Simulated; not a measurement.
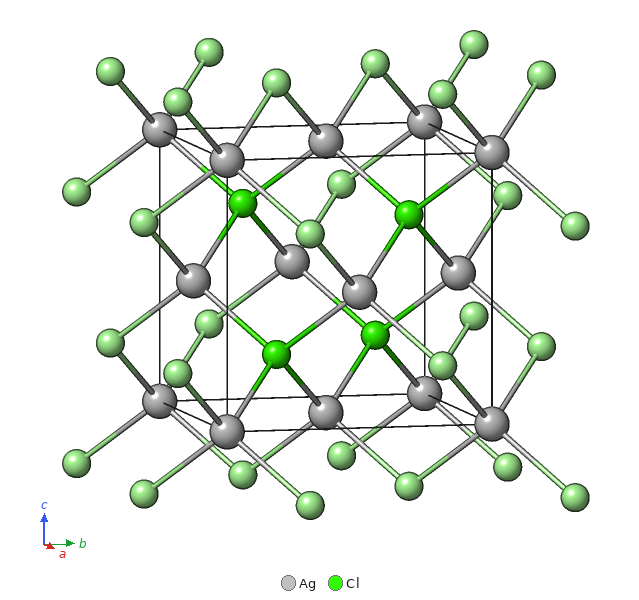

Drawn in the ball-and-stick manner and seen slightly off an axis. The conventional unit cell is drawn as a box. Atoms just outside the outline that bond to atoms inside are added, in fainter colours.

AgCl, zinc blende (sphalerite type), space group F-43m (No. 216), a = 6.059 Å, b = 6.059 Å, c = 6.059 Å, α = 90.00°, β = 90.00°, γ = 90.00°. Origin of the cell: a structure type filled with these elements by a generator (whether the compound takes this form wasn't checked). Earlier steps of the study may have refined or changed the cell and positions. An electronic-structure calculation with the program was run on it.

This one geometry was computed with an electronic-structure code (DFT, plane waves, PAW) at four levels of theory: LDA, HSE06, r2SCAN and PBE.

Which level gives the highest pressure at this volume, and what does that say about its equilibrium volume?

Answer. Highest: HSE06 (-0.1 GPa) and PBE (0.0 GPa), which points to the largest equilibrium volume. Lowest, with the smallest volume: LDA (-4.9 GPa). Levels within 0.5 GPa of each other can't be told apart.

How does the band gap change with the level of theory?

Answer. LDA: a gap of 0.99 eV, direct; PBE: a gap of 1.29 eV, direct; r2SCAN: a gap of 1.69 eV, direct; HSE06: a gap of 2.76 eV, direct.

Collect the results in a table.

Answer.
| level | cutoff (eV) | k-mesh of the run's cell | gap (eV) | pressure (GPa) |
| --- | --- | --- | --- | --- |
| LDA | 420 | 8×8×8 | 0.99 | -4.9 |
| HSE06 | 420 | 6×6×6 | 2.76 | -0.1 |
| r2SCAN | 500 | 8×8×8 | 1.69 | -1.2 |
| PBE | 420 | 8×8×8 | 1.29 | 0.0 |

Gaps are taken on the k-mesh, the band path or extra points of each run.

Wall times with 2 atoms in the input: LDA single point, 19 s; PBE single point, 19 s; r2SCAN single point, 31 s; HSE06 single point, 4.2 min. They ran on one thread of Arm Neoverse V2. Launch command: `dft run input.yaml --threads 1 --pin off --max-ram 2048MiB --backend cpu --events-out ev --progress --plain --runs-dir out`. The times give a sense of scale, and aren't a controlled comparison. The hosts were shared, and the program was a development build.
